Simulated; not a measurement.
## Density-of-states calculation, with input and output: AlGaAs₂ (part 2 of 2)

AlGaAs₂ (P1, 20 atoms in the cell); DFT PBE, scalar-relativistic, plane waves, PAW, no spin polarisation; cutoff 420 eV, 4×4×3 k-mesh, Gaussian smearing of 0.02 eV. The structure was built on a prototype by a generator; it need not be a known phase. It belongs to a series of runs on one base structure; here: elements placed on the zinc blende lattice with like neighbours, relaxed.

Geometry of the input (Å; fractional positions):
```
2.8634  2.8631  5.7460
-2.8654  -2.8654  5.7482
8.5960  -5.7324  2.8732
Al 0.4001  0.9991  0.2002
Al 0.3006  0.4989  0.3997
Al 0.8001  0.9994  0.3998
Al 0.7001  0.4989  0.5996
Al 0.9001  0.4991  0.2003
Ga 0.1999  0.9990  0.5999
Ga 0.1001  0.4984  0.7999
Ga 0.5995  0.9990  0.7999
Ga 0.0000  0.9989  0.9999
Ga 0.4999  0.4987  0.9999
As 0.5763  0.8732  0.5992
As 0.4760  0.3744  0.7993
As 0.9752  0.8738  0.8000
As 0.3755  0.8742  0.0006
As 0.7746  0.8735  0.2007
As 0.6753  0.3739  0.3998
As 0.1751  0.8735  0.3993
As 0.0749  0.3747  0.5992
As 0.8753  0.3745  0.0007
As 0.2746  0.3735  0.2006
```

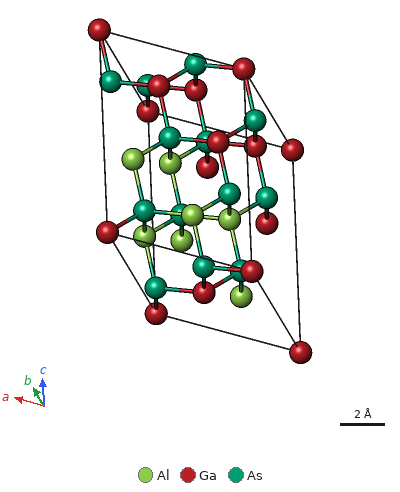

*The structure (ball-and-stick view of the cell of the calculation, seen at an oblique angle). An atom can appear more than once, as a periodic image.*

### Output, continued
```
  k-point 2: bands = ["-28.0991", "-28.0985", "-28.0981", "-28.0910", "-28.0907", "-28.0354", "-28.0354", "-28.0333", "-28.0332", "-28.0325", "-28.0324", "-28.0130", "-28.0129", "-28.0126", "-28.0108", "-28.0106", "-28.0104", "-28.0101", "-28.0100", "-28.0098", "-27.9652", "-27.9639", "-27.9636", "-27.9623", "-27.9442", "-27.9430", "-27.9407", "-27.9397", "-27.9336", "-27.9327", "-27.8973", "-27.8965", "-27.8942", "-27.8873", "-27.8865", "-27.8863", "-27.8855", "-27.8843", "-27.8832", "-27.8690", "-27.8689", "-27.8683", "-27.8681", "-27.8661", "-27.8659", "-27.8266", "-27.8260", "-27.8256", "-27.8172", "-27.8171", "-7.8135", "-7.7954", "-7.7910", "-7.7715", "-7.7676", "-7.7582", "-7.7440", "-7.7361", "-7.7290", "-7.7238", "-7.7159", "-7.7138", "-7.7107", "-7.7098", "-7.7055", "-7.6855", "-7.6847", "-7.6807", "-7.6797", "-7.6738", "-7.6729", "-7.6689", "-7.6679", "-7.6645", "-7.6642", "-5.1175", "-4.1857", "-4.1475", "-4.0845", "-3.5686", "-3.5617", "-3.4124", "-3.3972", "-3.2864", "-3.2479", "0.7196", "0.8067", "0.9670", "1.1260", "1.4966", "1.5998", "1.7481", "2.2138", "2.3463", "3.6647", "3.6747", "3.6812", "3.7022", "3.8146", "3.9005", "4.3486", "4.3820", "4.5682", "4.5720", "4.7212", "4.7613", "5.1296", "5.3763", "5.4241", "5.5927", "5.6055", "5.9366", "5.9489", "6.5864", "6.5887", "8.2798", "8.6642", "9.3184", "9.5380", "9.6631", "9.7267", "9.7797", "9.8798", "10.4292", "10.4682"]
  k-point 25: bands = ["-28.0991", "-28.0985", "-28.0981", "-28.0910", "-28.0907", "-28.0354", "-28.0354", "-28.0334", "-28.0332", "-28.0325", "-28.0323", "-28.0130", "-28.0129", "-28.0126", "-28.0108", "-28.0106", "-28.0104", "-28.0101", "-28.0100", "-28.0098", "-27.9652", "-27.9638", "-27.9636", "-27.9623", "-27.9442", "-27.9430", "-27.9407", "-27.9396", "-27.9336", "-27.9327", "-27.8973", "-27.8965", "-27.8942", "-27.8873", "-27.8865", "-27.8863", "-27.8855", "-27.8843", "-27.8832", "-27.8690", "-27.8689", "-27.8683", "-27.8682", "-27.8661", "-27.8659", "-27.8266", "-27.8260", "-27.8256", "-27.8172", "-27.8171", "-7.8143", "-7.7982", "-7.7846", "-7.7810", "-7.7680", "-7.7618", "-7.7392", "-7.7354", "-7.7309", "-7.7210", "-7.7179", "-7.7154", "-7.7089", "-7.7075", "-7.7033", "-7.6878", "-7.6864", "-7.6811", "-7.6791", "-7.6770", "-7.6705", "-7.6704", "-7.6652", "-7.6634", "-7.6615", "-4.4716", "-4.3478", "-4.1909", "-3.9093", "-3.8661", "-3.8071", "-3.7233", "-3.6067", "-3.3162", "-3.2189", "0.7097", "0.8569", "0.9512", "1.1570", "1.4819", "1.9008", "1.9382", "2.1494", "2.6458", "3.1718", "3.8164", "3.9543", "4.0782", "4.3467", "4.4354", "4.4437", "4.4530", "4.6975", "5.0250", "5.1939", "5.2440", "5.3276", "5.3460", "5.4380", "5.5662", "5.5987", "5.7292", "5.7646", "5.7817", "5.8469", "8.2443", "8.3811", "8.5351", "8.6591", "8.8053", "9.0683", "9.2316", "9.3858", "9.6090", "9.7148"]
--- Löwdin populations: 20 sites ---
  site symbol       q [e]
     0     Al      2.6198
     1     Al      2.6157
     2     Al      2.6158
     3     Al      2.6210
     4     Al      2.6177
     5     Ga     12.9302
     6     Ga     12.9351
     7     Ga     12.9351
     8     Ga     12.9334
     9     Ga     12.9311
    10     As     15.1789
    11     As     15.0964
    12     As     15.0155
    13     As     15.0973
    14     As     15.2610
    15     As     15.3411
    16     As     15.2611
    17     As     15.1787
    18     As     15.0971
    19     As     15.2603
  spilling = 0.001989 (of n_electrons = 230.000000)
```

### File populations.tsv
```
# site	symbol	l	j	q
# orbitals = lowdin
# n_electrons = 230.000000
# spilling = 0.001989
0	Al	0_3S	-	0.907202
0	Al	1_3P	-	1.712554
1	Al	0_3S	-	0.905377
1	Al	1_3P	-	1.710361
2	Al	0_3S	-	0.905390
2	Al	1_3P	-	1.710390
3	Al	0_3S	-	0.908014
3	Al	1_3P	-	1.713022
4	Al	0_3S	-	0.906194
4	Al	1_3P	-	1.711487
5	Ga	0_4S	-	1.142502
5	Ga	1_4P	-	1.798614
5	Ga	2_3D	-	9.989109
6	Ga	0_4S	-	1.143646
6	Ga	1_4P	-	1.802620
6	Ga	2_3D	-	9.988852
7	Ga	0_4S	-	1.143750
7	Ga	1_4P	-	1.802525
7	Ga	2_3D	-	9.988856
8	Ga	0_4S	-	1.143782
8	Ga	1_4P	-	1.800615
8	Ga	2_3D	-	9.988957
9	Ga	0_4S	-	1.142410
9	Ga	1_4P	-	1.799705
9	Ga	2_3D	-	9.989014
10	As	0_4S	-	1.481028
10	As	1_4P	-	3.700931
10	As	2_3D	-	9.996933
11	As	0_4S	-	1.482228
11	As	1_4P	-	3.617141
11	As	2_3D	-	9.997058
12	As	0_4S	-	1.486864
12	As	1_4P	-	3.531386
12	As	2_3D	-	9.997207
13	As	0_4S	-	1.483724
13	As	1_4P	-	3.616502
13	As	2_3D	-	9.997070
14	As	0_4S	-	1.478454
14	As	1_4P	-	3.785790
14	As	2_3D	-	9.996785
15	As	0_4S	-	1.475072
15	As	1_4P	-	3.869411
15	As	2_3D	-	9.996627
16	As	0_4S	-	1.479133
16	As	1_4P	-	3.785208
16	As	2_3D	-	9.996789
17	As	0_4S	-	1.481043
17	As	1_4P	-	3.700742
17	As	2_3D	-	9.996934
18	As	0_4S	-	1.483416
18	As	1_4P	-	3.616652
18	As	2_3D	-	9.997070
19	As	0_4S	-	1.478096
19	As	1_4P	-	3.785447
19	As	2_3D	-	9.996784
```

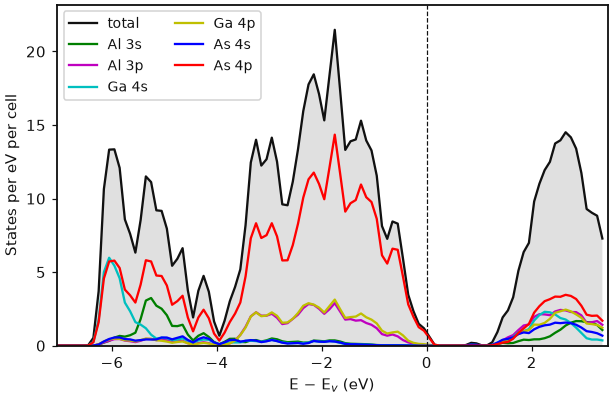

*Density of states (projected on Löwdin-orthogonalised atomic shells), with energies from the valence-band top.*

There is a gap of 0.89 eV on the k-point mesh.

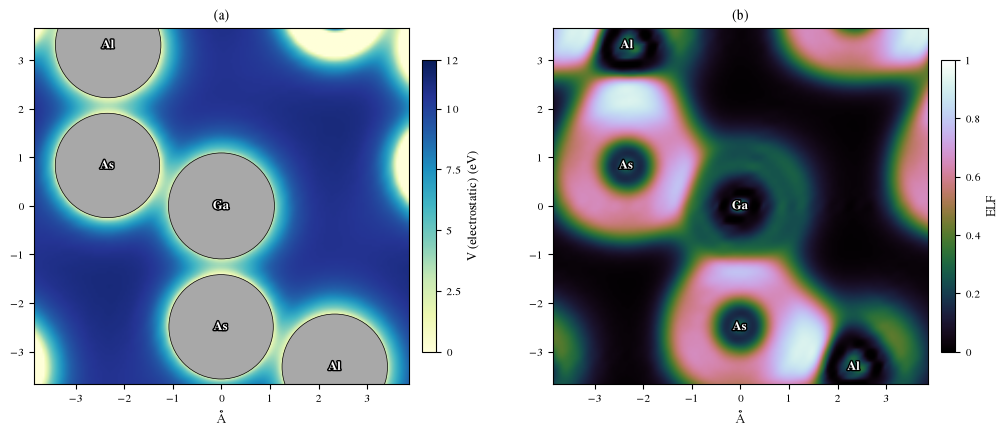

*(a) electrostatic potential (local pseudopotential plus Hartree) felt by an electron; (b) electron localisation function on the (001) plane of the conventional cell. Grey discs, where drawn, cover atomic cores.*

The section cuts through Al, Ga and As sites. Ga–As (2.49 Å): the ELF peaks at about 0.80 between the atoms (a covalent bond). Outside the cores the potential energy rises away from the atoms and is highest about 2.5 Å from the nearest atoms; outside the discs it spans about 10 eV, and its zero is arbitrary. The fields are those of the smooth PAW valence density.

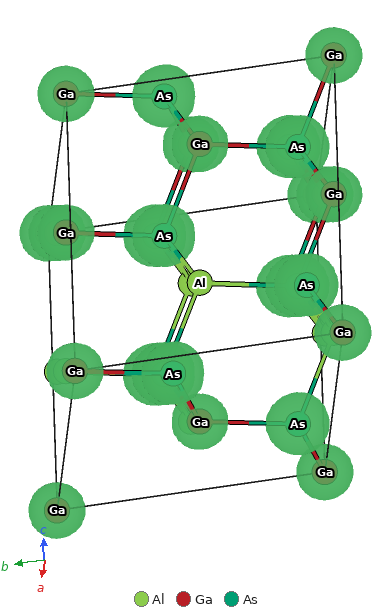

*Isosurface of the valence electron density at 1 e/Å³ (green), seen at an oblique angle. Sticks mark near contacts. The outline is the cell set on symmetry axes.*

At this value the density breaks into separate islands; it holds about 65 % of the electrons treated as valence (semicore included). It is pinched off along the Al–As (2.48 Å) and Ga–As (2.48 Å) contacts. On the grid the lowest density along these lines, outside the cores, is 0.34 e/Å³ (Al–As, 2.48 Å) and 0.45 e/Å³ (Ga–As, 2.48 Å).

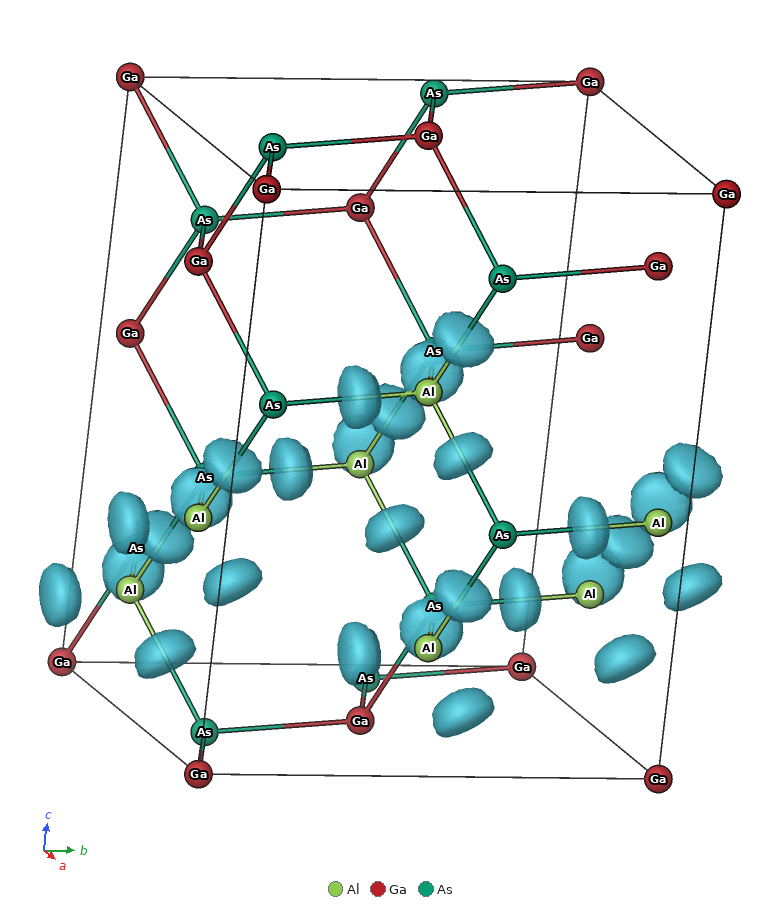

*Isosurface of the ELF at 0.85 (cyan), seen slightly off an axis. Only the valence region is drawn (cores and ρ < 0.01 e/Å³ removed). Sticks mark near contacts. The outline is the cell set on symmetry axes.*

The ELF exceeds this value in 20 regions between bonded Al–As atoms (shared pairs), counted in one cell of 20 atoms. Profiles from the grid: Al–As (2.48 Å): the ELF peaks at about 0.95 between the atoms, which marks localised, shared-pair bonding.

### Summary

- outcome: converged
- space group (tolerance 0.01 Å): P1 (1)
- electrons treated: 230
- free energy: −70172.3150 eV
- Fermi energy: 7.251 eV
- gap on the k-point mesh: 0.89 eV
- pressure: 0.03 GPa
- largest force (length of the vector): 0.026 eV/Å
- wall time: 73 s (CPU time 4.8 min)
- peak memory: 2.2 GiB

Hardware: 4 threads of Arm Neoverse V2. The host was shared, and the program was a development build.
